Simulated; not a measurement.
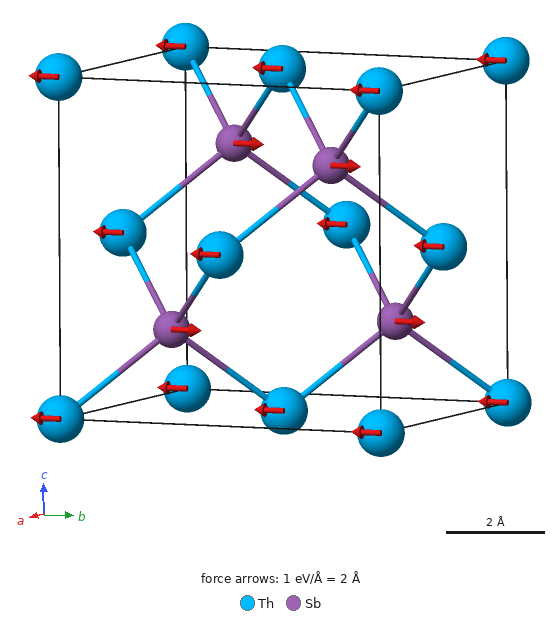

A changed version of solid ThSb (built on the zincblende type), with the computed forces as red arrows. Besides, the cell is strained by +1.5 % along [1 0 1], −1.5 % along [1 0 −1], none along the third axis (volume 0.0 %). A ball-and-stick model of the conventional cell (4 times the calculation's cell), seen slightly off an axis. Lengths and directions refer to the drawn axes.

Method: DFT PBE, scalar-relativistic, plane waves, PAW. Set-up: plane-wave cutoff 420 eV; k-point mesh 8 × 8 × 8; occupations gaussian; smearing width 0.05 eV; no spin polarisation.

Question: Describe the distortion and the response.

Answer: The atoms keep their fractional coordinates. No relaxation follows. Energy change: +4.3 meV per atom. Pressure: 0.0 GPa before, 0.1 GPa after. The principal stresses (compression positive) are 1.1 GPa along [1 0 −1], 0.1 GPa along b, −1.0 GPa along [1 0 1]. The largest forces, 0.33 eV/Å, act on Th and Sb; on the Sb atom it points along +b. Near-neighbour distances before and after: Sb–Th 3.067 → 3.037 to 3.098 Å. The space group (tolerance 0.01 Å) goes from F-43m (No. 216) to Imm2 (No. 44).

Time and hardware: of two timed runs behind this (PBE single point; inputs of 2 atoms), the shorter took 3 s of wall time and the longer 10 s, on 2 threads of Arm Neoverse V1. Launch command: `dft run input.yaml --threads 2 --pin off --max-ram 3072MiB --backend cpu --events-out ev --progress --plain --runs-dir out`. The hosts were shared, and the program was a development build.
